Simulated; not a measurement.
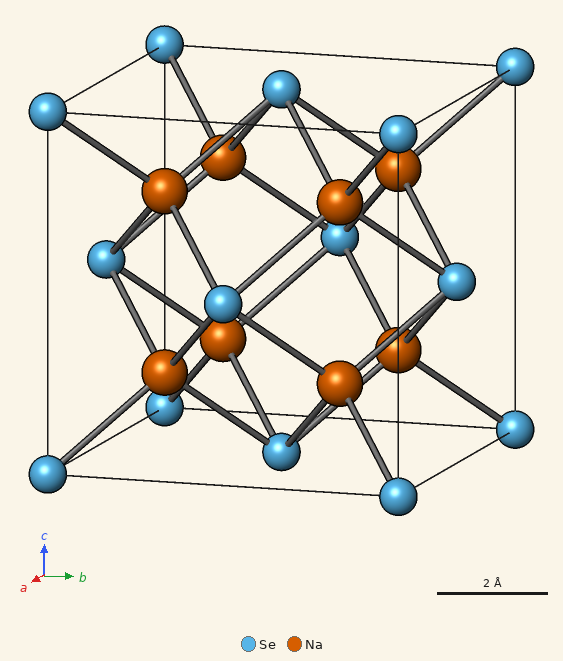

Normal modes of crystalline Na2Se (a generated structure) at a fixed volume, space group Fm-3m (No. 225), at the zone centre. Style: ball-and-stick. Shown: the conventional cell (4 times the calculation's cell), slightly off an axis. Lengths and directions refer to the drawn axes.

These are results of DFT PBE, scalar-relativistic, plane waves, PAW, not measurements.

Input file:
```yaml
crystal:
  lattice:
    - [0.0, 3.3683, 3.3683]
    - [3.3683, 0.0, 3.3683]
    - [3.3683, 3.3683, 0.0]
  atoms:
    - { symbol: Se, position: [0.0, 0.0, 0.0] }
    - { symbol: Na, position: [0.25, 0.25, 0.25] }
    - { symbol: Na, position: [0.75, 0.75, 0.75] }
basis:
  ecutwfc: 420
kpoints:
  mp_grid: { grid: [8, 8, 8] }
hamiltonian:
  xc: pbe
scf:
  occupations: { method: fixed }
output:
  eigenvalues: true
phonons:
  method: dfpt
  dielectric: true
  rigid_motions: translations
  eigenvectors: true
```

Launched with:
```bash
dft run input.yaml --threads 1 --pin off --max-ram 1228MiB --backend cpu --events-out ev --progress --plain --runs-dir out
```

Frequencies are those without the non-analytic (LO–TO) term.

### List the optical modes.

The calculation's cell holds 3 atoms, so there are 6 optical modes, in 2 levels. The optical modes span T₁u + T₂g. No level is unstable.

```
level  symmetry  frequency (cm⁻¹)         activity
    1       T₁u               166  infrared-active
    2       T₂g               182     Raman-active
```

The modes drawn as arrows (one member of each degenerate set):

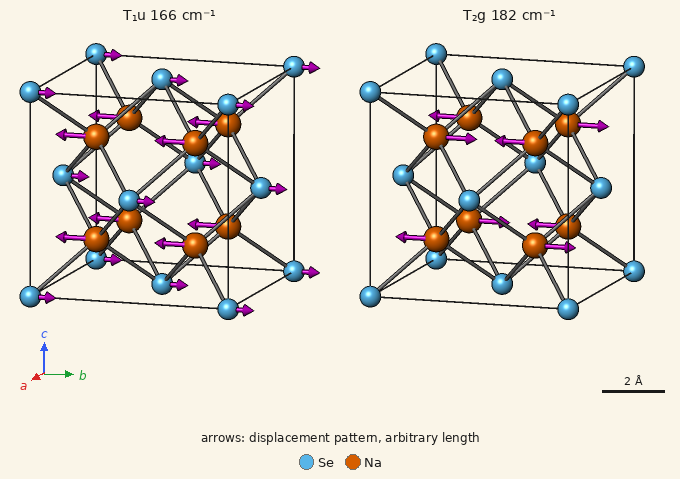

Cost: the PBE phonon run behind this took 3.9 min of wall time on one thread (processor not recorded). The program was a development build.
